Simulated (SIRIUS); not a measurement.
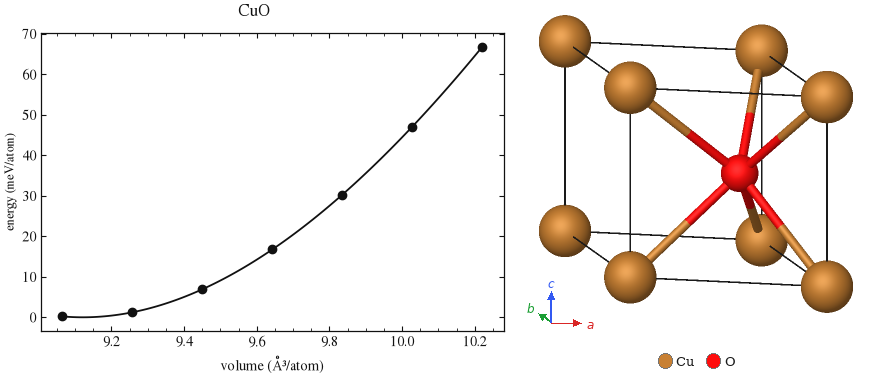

The plot gives the computed energy against volume for CuO, space group P-6m2 (No. 187) (cell built by us, not taken from a database). The conventional cell is drawn beside the plot.

Structure:
```
CELL_PARAMETERS angstrom
2.83633 0.00000 0.00000
-1.41816 2.45633 0.00000
0.00000 0.00000 2.76811
ATOMIC_POSITIONS crystal
Cu 0.00000 0.00000 0.00000
O 0.66667 0.33333 0.50000
```

Computed with SIRIUS 7.12.0: all-electron LAPW DFT, no spin polarisation; energies at scaled volumes of the given cell, shape and fractions fixed, counted from the fit's minimum, third-order Birch-Murnaghan fit. Level: PBEsol.

- k mesh: 6×6×5
- occupations: Fermi–Dirac
- smearing width: 0.05 eV
- potentials: all electron FP LAPW
- program settings: basis apw+lo standard, gk cutoff 4.62 1/bohr, pw cutoff 24 1/bohr

> How stiff is the solid, and where is its volume at rest?

A third-order Birch–Murnaghan fit gives V0 = 9.12 Å³/atom, B0 = 200 GPa and B′ = 4.6.

Keep in mind: coarse k mesh; the atomic fractions, and in a volume scan the shape, are frozen while scaling, which makes layered, chain and framework solids too stiff.

Cost: a run of the PBEsol equation of state behind this (2 atoms in its input) took 3.3 min of wall time on 2 threads of Arm Neoverse V2. The host was shared, so the time is rough.
